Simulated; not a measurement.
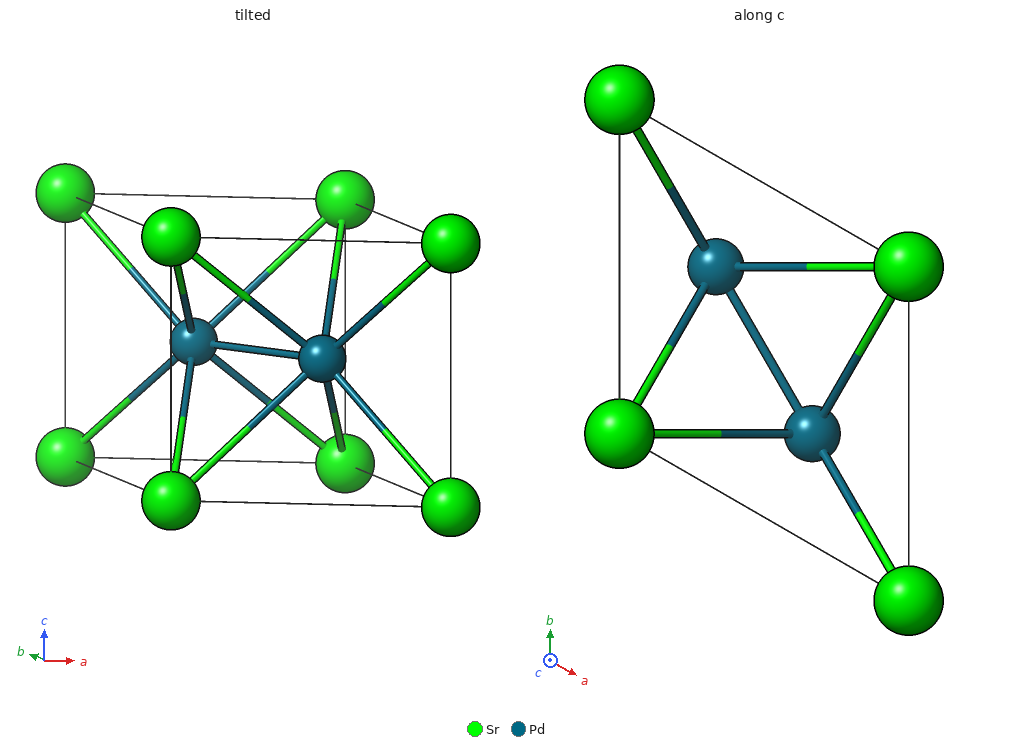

Figure: ball-and-stick view slightly off an axis and along the c axis. One conventional unit cell is framed, with atoms on its boundary repeated. Cell: a = 4.46 Å, b = 4.46 Å, c = 4.22 Å, α = 90.00°, β = 90.00°, γ = 120.00°.

The structure comes from a random cell made by a generator, so it need not be a real form of the compound. Earlier steps of the study may have refined or changed the cell and positions. An electronic-structure calculation with the program was run on it.

Q: Notes on the structure:

A: It has the composition SrPd₂. Its lattice is primitive hexagonal, its space group P6/mmm (No. 191). The prototype is AlB₂ type. Content of the cell: 1 Sr, 2 Pd (Z = 1). Around each Sr lie twelve Pd at about 3.3 Å. Pd is surrounded by six Sr and three Pd (about 3.3 Å to Sr, 2.6 Å to Pd). The bonds build a three-dimensional framework.

Method used: unnamed code, DFT PBE, scalar-relativistic, plane waves, PAW. It ran with plane waves to 420 eV, k-point mesh 12×12×12, Gaussian smearing of 0.1 eV, no spin polarisation.

Q: How large a gap does the method give, if there is one?

A: No gap: in this calculation bands cross the Fermi level.

Q: Predict the Bader charges.

A: Sr +1.37 e; Pd -0.69 e.

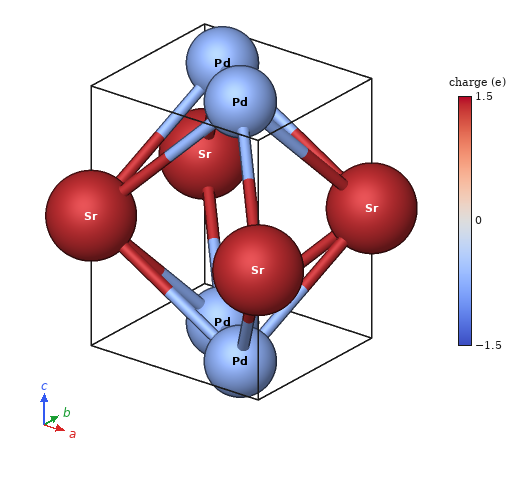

The atoms coloured by those charges. The run's cell of 3 atoms is drawn, so axes and origin can differ from the first picture.

Q: Is the structure relaxed at this level of theory?

A: Yes. All forces vanish to within 0.01 eV/Å. The pressure is 0.0 GPa, close to zero.

Time and hardware: the PBE single point behind this (3 atoms in its input) took 47 s on one thread of Arm Neoverse V2, with a peak memory of 0.54 GiB. The command was `dft run input.yaml --threads 1 --pin off --max-ram 2048MiB --backend cpu --events-out ev --progress --plain --runs-dir out`. The host was shared with other jobs. The program was a development build.
